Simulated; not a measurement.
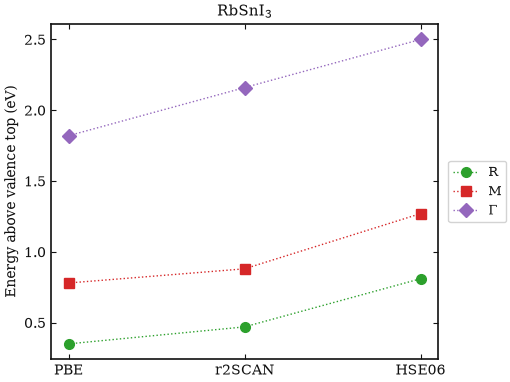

Lowest conduction level at each named k point, counted from the valence-band top at R, by several methods on one cell of cubic perovskite-type RbSnI3, space group Pm-3m, 5 atoms in the cell, relaxed with r2SCAN; cubic a = 6.224 Å. All runs are without spin-orbit coupling and carry no moments.

Does HSE06 shift these levels rigidly from PBE?

The shifts are +0.46 eV at R, +0.49 eV at M and +0.68 eV at Γ, and at points that aren't plotted +0.50 eV (X): over the named points that both runs hold, a spread of 0.22 eV on a mean of 0.53 eV, so one shift doesn't describe them.

How do the methods rank at R?

From low to high: PBE 0.35, r2SCAN 0.47, HSE06 0.81 eV.

Do the methods agree on which of these conduction levels is lowest?

Yes: all put it at R.

| method | program | R (eV) | M (eV) | Γ (eV) |
| --- | --- | --- | --- | --- |
| PBE | unnamed code | 0.35 | 0.78 | 1.82 |
| r2SCAN | unnamed code | 0.47 | 0.88 | 2.16 |
| HSE06 | unnamed code | 0.81 | 1.27 | 2.50 |

Settings. PBE: built-in PAW set, 4×4×4 k mesh, 420 eV cutoff, Fermi-Dirac smearing of 0.02 eV. r2SCAN: built-in PAW set, 4×4×4 k mesh, 500 eV cutoff, fixed occupations. HSE06: built-in PAW set, 2×2×2 k mesh, 420 eV cutoff, fixed occupations.

Spin-orbit coupling is left out, which matters for I and Sn. The cell was built by a generator and needn't be a form met in nature. LDA, GGA and most meta-GGA functionals understate gaps. r2SCAN and HSE06: the PAW data sets were made with another functional. HSE06: the k mesh is coarse, so the values aren't converged, least of all with exact exchange.

Wall times with 5 atoms in the input: PBE single point, 13 s; r2SCAN single point, 23 s; HSE06 single point, 2.9 min. They ran on 2 threads (processor not recorded). Launch command: `dft run input.yaml --threads 2 --pin off --max-ram 2211MiB --backend cpu --events-out ev --progress --plain --runs-dir out`. Each time covers all that its run computed. The program was a development build.
